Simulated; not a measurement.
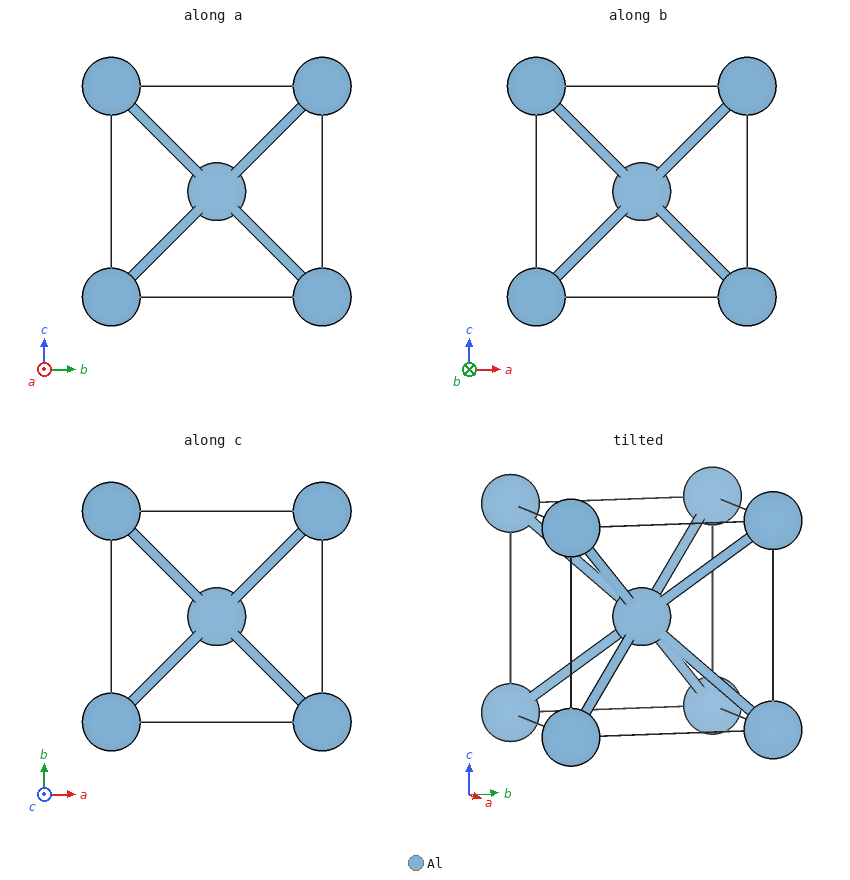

View along the a axis, along the b axis, along the c axis and slightly off an axis, drawn as a ball-and-stick model. The conventional unit cell is outlined; an atom on or near a face, edge or corner is repeated at each equivalent position.

Lattice parameters: a = 3.238 Å, b = 3.238 Å, c = 3.238 Å, α = 90.00°, β = 90.00°, γ = 90.00°.

Convert the drawing into a table of Wyckoff sites.

Space group Im-3m (No. 229).
| atom | site | x | y | z |
| --- | --- | --- | --- | --- |
| Al | 2a | 0.0000 | 0.0000 | 0.0000 |

It goes back to a structure type filled with this element by a generator (whether the element takes this form wasn't checked). It is drawn as it came out of a relaxation with DFT, PBE, plane waves (420 eV) with PAW, scalar-relativistic.

The PBE relaxation behind this took 3.5 s of wall time on one thread of Intel Xeon Platinum 8259CL (Skylake/Cascade Lake). The host was shared with other jobs. The program was a development build.
